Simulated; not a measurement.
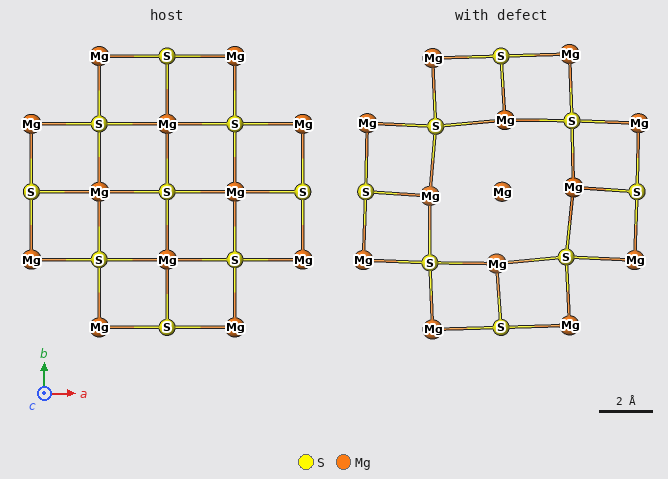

Left: perfect MgS. Right: the same region with one point defect, after relaxing the atoms in a supercell of 64 sites. A ball-and-stick model of the atoms within 6.0 Å of one point, in a slice 5.0 Å thick across the line of sight, seen along the c axis.

All numbers below come from an electronic-structure code, DFT, PBEsol, PAW, plane waves. Settings: plane-wave cutoff 420 eV; k-point mesh 1 × 1 × 1; mesh shifted by (0.25, 0.25, 0.25); no spin polarisation. Fermi-Dirac smearing of 0.01 eV. The axes drawn are those of the host's conventional cell.

### Which defect is it?

A sulfur atom is replaced by magnesium.

The charge state of the cell is 0.

### What does the relaxation do around it?

In the host the S atom has 6 Mg at 2.59 Å; the Mg atom ends with 6 Mg at 2.74 to 2.77 Å. Of the host's atoms, a magnesium atom moves furthest from its site, by 0.30 Å. The Mg atom itself moves about 0.06 Å from where it was put, the exact value depending on how a shift of the host is counted.

The PBEsol relaxation behind this (64 atoms in its input) needed 4.4 s of wall time on one NVIDIA GB200 GPU, with 8 threads of Arm Neoverse V2. The machine was shared, so the time is rough. The program was a development build.
